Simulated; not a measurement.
System: AlGaAs2 (ordered alloy on zincblende lattice), space group P-4m2 (No. 115), 4 atoms in the cell, relaxed with r2SCAN; a = 4.016 Å, c = 5.662 Å (tetragonal axes). Starting point: PBE, built-in PAW set, no spin polarisation, no spin-orbit coupling, 4×4×4 k mesh, 420 eV cutoff, fixed occupations. Many-body step: G0W0 with empty bands 272, screening cutoff 120 eV and frequency treatment contour deformation.

In PBE the smallest gap over these k points is 1.07 eV, with direct gaps of 1.07 eV at Γ, 1.99 eV at R and 3.85 eV at M.

**What does G0W0 give?**

Over the k points that were corrected, the smallest gap goes from 1.07 eV in PBE (direct at Γ) to 1.79 eV in G0W0 (Γ to R), a change of +0.72 eV (+68 %). Counted from the valence top, the lowest empty level moves by +0.83 eV at Γ, +0.71 eV at R and +0.46 eV at M; over the 7 points that were corrected the shifts run from +0.46 to +0.83 eV: a spread of 0.37 eV on a mean of 0.63 eV, so one scissor shift doesn't describe this level. Only two empty levels a point were corrected, so a higher one could drop under them. The top filled level also moves against the valence top, by −0.09 eV at M. Down to 2.4 eV under the top, the filled levels drop by about 0.03 eV more for each eV of depth, so the valence band is stretched by about 3 %.

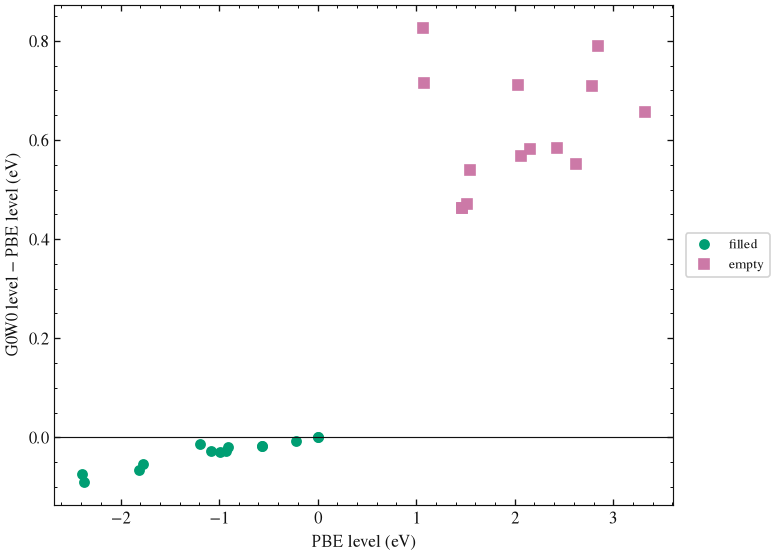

Change of each level from PBE to G0W0 against its PBE energy, both sets counted from their own valence top.

| k point | PBE direct gap (eV) | G0W0 direct gap (eV) |
| --- | --- | --- |
| Γ | 1.07 | 1.90 |
| R | 1.99 | 2.73 |
| M | 3.85 | 4.39 |

The filled d shell of Ga makes such GW gaps lie low. Spin-orbit coupling is left out, which matters for As. The k mesh is thin for GW. The cell was built by a generator and needn't be a form met in nature. Bands, cutoffs and mesh are finite, so these values aren't at the basis limit.

The run behind this (4 atoms in its input) took 4.6 min on 2 threads (processor not recorded). The program was a development build.
